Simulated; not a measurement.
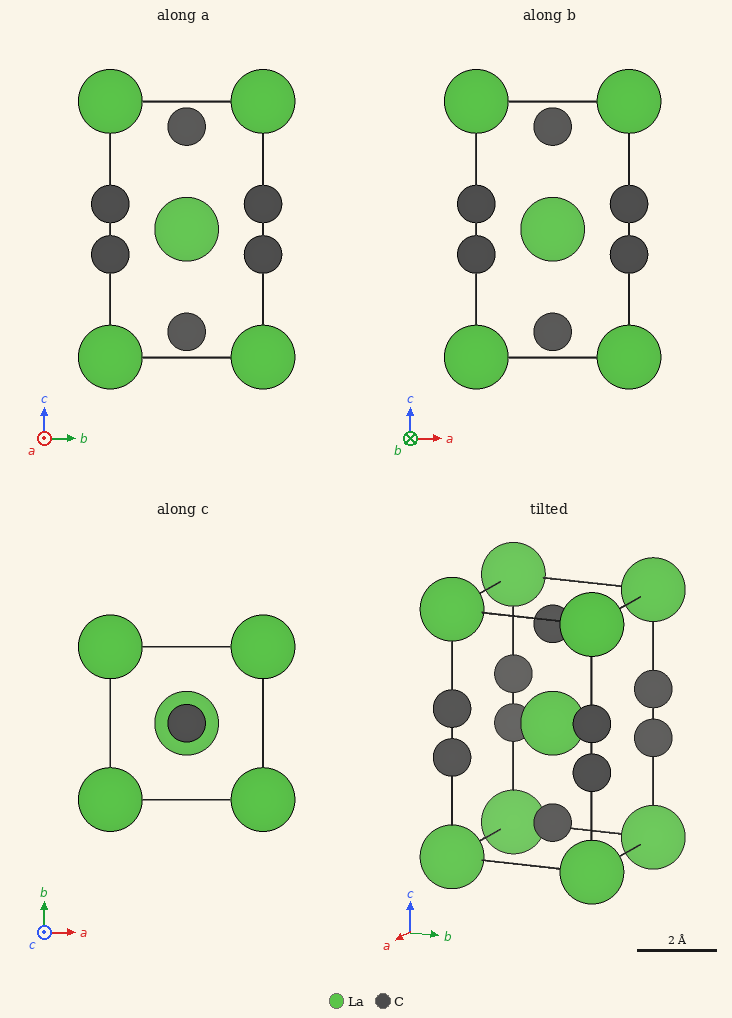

View along the a axis, along the b axis, along the c axis and slightly off an axis, drawn as a spheres-only model. The parallelepiped is the conventional unit cell.

Lattice parameters: a = 3.892 Å, b = 3.892 Å, c = 6.516 Å, α = 90.00°, β = 90.00°, γ = 90.00°. Put a along x and b in the xy plane.

Question: Write down what is shown as a POSCAR file, with free fractional coordinates to two decimals.

Answer:
```
La C
1.0
     3.892    0.000    0.000
     0.000    3.892    0.000
     0.000    0.000    6.516
La C
2 4
Direct
  0.00 0.00 0.00
  0.50 0.50 0.50
  0.00 0.00 0.40
  0.50 0.50 0.10
  0.50 0.50 0.90
  0.00 0.00 0.60
```

Origin of the cell: a structure type known for this compound. It was relaxed at fixed volume with DFT r2SCAN, scalar-relativistic, plane waves, PAW.

At this level of theory the run's own cell isn't at rest (compressed, at 4 GPa), so its distances can differ from those at equilibrium, the more so the softer the solid.

Timing: a run of the r2SCAN fixed-volume relaxation behind this (3 atoms in its input) took 44 s of wall time on 2 threads of Intel Xeon Platinum 8259CL (Skylake/Cascade Lake), with a peak memory of 0.67 GiB. The host was shared, and the program was a development build.
